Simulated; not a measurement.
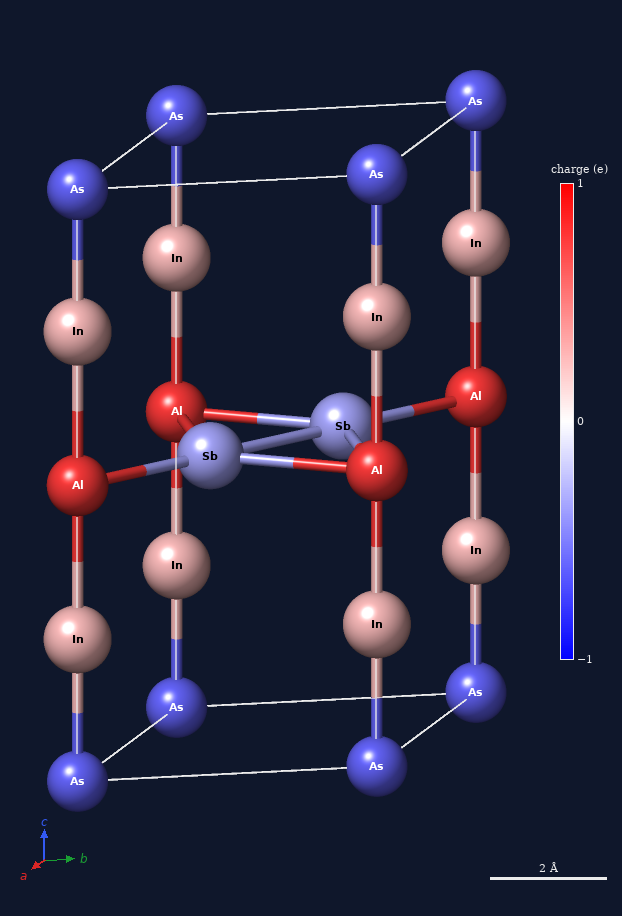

View slightly off an axis, drawn as a ball-and-stick model. The edges of the simulation cell are marked. The atoms of this AlIn$_{2}$Sb$_{2}$As cell are coloured by their Bader charge.

The calculation: DFT PBE, scalar-relativistic, plane waves, PAW, with an energy cutoff of 420 eV, a 12×12×4 k-point grid, Gaussian smearing of 0.1 eV, no spin polarisation.

Q: Who donates electrons here and who accepts them?

A: Most positive: Al; most negative: As. Charges: about Al +0.8 e; In +0.3 e; Sb -0.3 e; As -0.6 e.

Starting structure: a random cell made by a generator, so it need not be a real form of the compound. Earlier steps of the study may have refined or changed the cell and positions. The program was used for an electronic-structure calculation on it.

Cost: the PBE single point behind this (6 atoms in its input) took 2.6 min (wall time) on one thread of Arm Neoverse V2, with a peak memory of 1.2 GiB. The host was shared, so the time is rough. The program was a development build.
